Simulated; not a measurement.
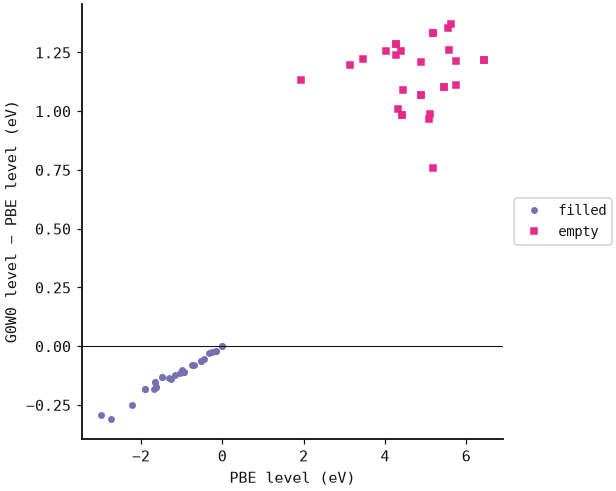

Change of each level from PBE to G0W0 against its PBE energy, both sets counted from their own valence top.

System: wurtzite GaN, space group P6_3mc, 4 atoms in the cell, relaxed with r2SCAN; a = 3.183 Å, c = 5.184 Å (hexagonal axes). Starting point: PBE, built-in PAW set, no spin polarisation, no spin-orbit coupling, 6×6×4 k mesh, 420 eV cutoff, fixed occupations. Many-body step: G0W0 with empty bands 135, screening cutoff 120 eV and frequency treatment contour deformation.

By how much does the gap open?

Over the k points that were corrected, the smallest gap goes from 1.93 eV in PBE (direct at Γ) to 3.06 eV in G0W0 (direct at Γ), a change of +1.13 eV (+59 %).

What are the quasiparticle weights at the band edges?

The quasiparticle weight (renormalisation factor) lies between 0.76 and 0.82 for the top filled and first empty levels.

Is the valence band stretched or squeezed?

Down to 3.0 eV under the top, the filled levels drop by about 0.10 eV more for each eV of depth, so the valence band is stretched by about 10 %.

```
k point  PBE direct gap (eV)  G0W0 direct gap (eV)
      Γ                 1.93                  3.06
      A                 4.80                  6.15
      M                 6.08                  7.15
```

The filled d shell of Ga makes such GW gaps lie low. The k mesh is thin for GW. Bands, cutoffs and mesh are finite, so these values aren't at the basis limit.

The run behind this (4 atoms in its input) took 2.6 min (wall time) on 2 threads (processor not recorded). The program was a development build.
